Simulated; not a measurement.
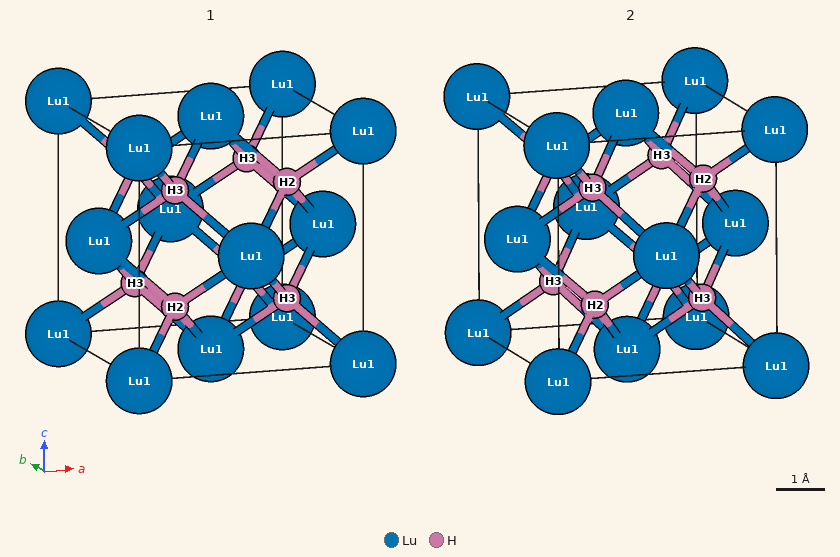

Two geometries of a crystal of LuH₂ (built on the fluorite type): one is the relaxed structure, the other was perturbed away from it. Style: ball-and-stick. Shown: the conventional cell (4 times the calculation's cell), slightly off an axis. Lengths and directions refer to the drawn axes.

Theory: DFT PBE, scalar-relativistic, plane waves, PAW. Set-up: plane-wave cutoff 420 eV; k-point mesh 12 × 12 × 12; occupations gaussian; smearing width 0.05 eV; no spin polarisation.

**Which is the distorted one, and what does the distortion cost?**

Structure 2 is the perturbed one. The cell is strained by +1.8 % along [0 2 3], +0.6 % along [1 3 −2], −2.6 % roughly along [3 −1 0] (volume −0.3 %) and atoms are displaced by up to 0.07 Å (root mean square over those that move 0.06 Å) relative to the cell: H2 0.07 Å roughly along [1 −3 2], Lu1 0.07 Å along [0 2 −1]. No relaxation follows. Near-neighbour distances before and after: H–Lu 2.174 → 2.033 to 2.282 Å. The space group (tolerance 0.01 Å) goes from Fm-3m (No. 225) to P1 (No. 1). The energy rises by 21.5 meV per atom. Pressure: 0.0 GPa before, 0.9 GPa after. The principal stresses (compression positive) are 5.3 GPa along [2 −1 1], −0.1 GPa roughly along [1 1 −1], −2.4 GPa along [0 1 1]. The largest force is 0.82 eV/Å, on Lu1, roughly along [0 −2 1]. The forces point straight back along the displacements (cosine −0.98). It is metallic before and after.

Cost: of two timed runs behind this (PBE single point; inputs of 3 atoms), the shorter took 1.3 s of wall time and the longer 26 s, on 2 threads of Arm Neoverse V2. Launch command: `dft run input.yaml --threads 2 --pin off --max-ram 2662MiB --backend cpu --events-out ev --progress --plain --runs-dir out`. The hosts were shared with other jobs. The program was a development build.
